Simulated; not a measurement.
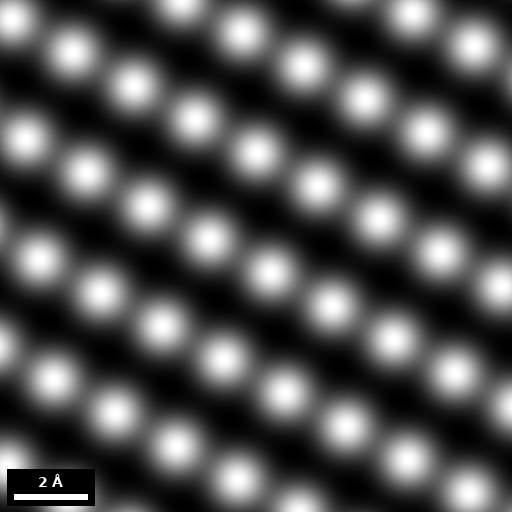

Dark-field STEM-like image of Al (Pm-3m, No. 221) along [110]. Simulation: incoherent imaging, intensity Z^1.6 per atom, probe width 1.26 Å, thin sample. The probe carries 15 % of its weight in a tail 2.5 times as wide. Structure: the geometry relaxed with DFT, PBEsol, plane waves (420 eV) with PAW, scalar-relativistic; the starting structure was generated, so it need not be a known form of this composition.

Describe what the image shows.

The columns repeat on a rectangular net of 1.91 × 2.70 Å (plane group p2mm). All columns are alike (Al). The shortest distance between visible columns is 1.91 Å in projection. Along the beam the structure repeats every 3.82 Å (by the cell; the image doesn't show it).

Time and hardware: the PBEsol relaxation behind this took 2.5 s of wall time on 2 threads (processor not recorded). The program was a development build.
